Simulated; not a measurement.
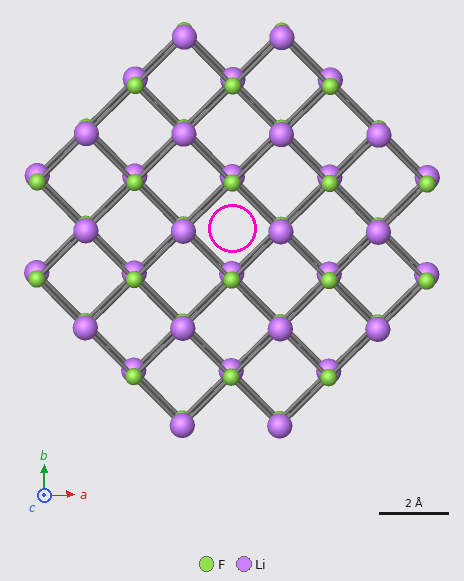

Perfect LiF. A ball-and-stick model of the atoms within 6.0 Å of one point, in a slice 5.0 Å thick across the line of sight, seen along the c axis.

Level of theory: DFT, PBEsol, PAW, plane waves. Set-up: plane-wave cutoff 420 eV; k-point mesh 1 × 1 × 1; mesh shifted by (0.25, 0.25, 0.25); no spin polarisation. Fermi-Dirac smearing of 0.01 eV. A uniform background neutralises the charged cell. The axes drawn are those of the host's conventional cell.

An extra lithium atom is put between the host's atoms (an interstitial) at the ringed place, in charge state +1. The supercell has 64 sites, and the atoms are relaxed at the host's cell.

Q: How do the neighbours respond?

A: The Li atom starts at a place that has, in the undisturbed host, about 4 Li at 1.73 to 1.74 Å, 4 F at 1.73 to 1.74 Å around it and ends with 4 F at 1.73 Å. Of the host's atoms, a lithium atom moves furthest from its site, by 0.40 Å.

The relaxed defect, seen from the same direction:

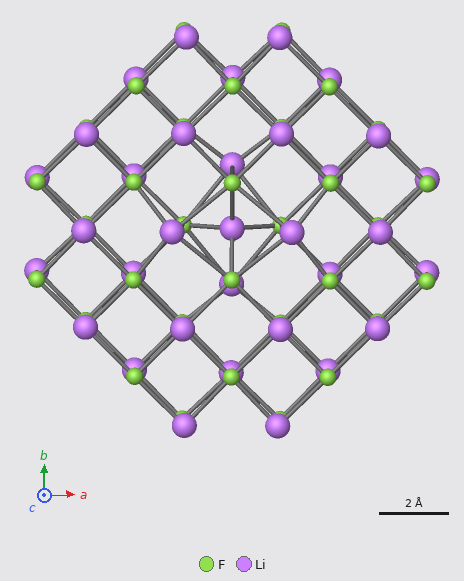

Limits of the set-up: the periodic images lie only 8.0 Å apart, so the values are limited by the cell's size; the cell is charged, on a uniform background, and energies carry no finite-size correction.

Time and hardware: the PBEsol relaxation behind this (65 atoms in its input) took 4.5 s on one NVIDIA GB300 GPU, with 8 threads of Arm Neoverse V2. Command: `dft run in.yaml --threads 8 --pin off --max-ram 118750MiB --runs-dir r --events-out ev --progress --plain --backend cuda --devices 0,`. The machine was shared, and the program was a development build.
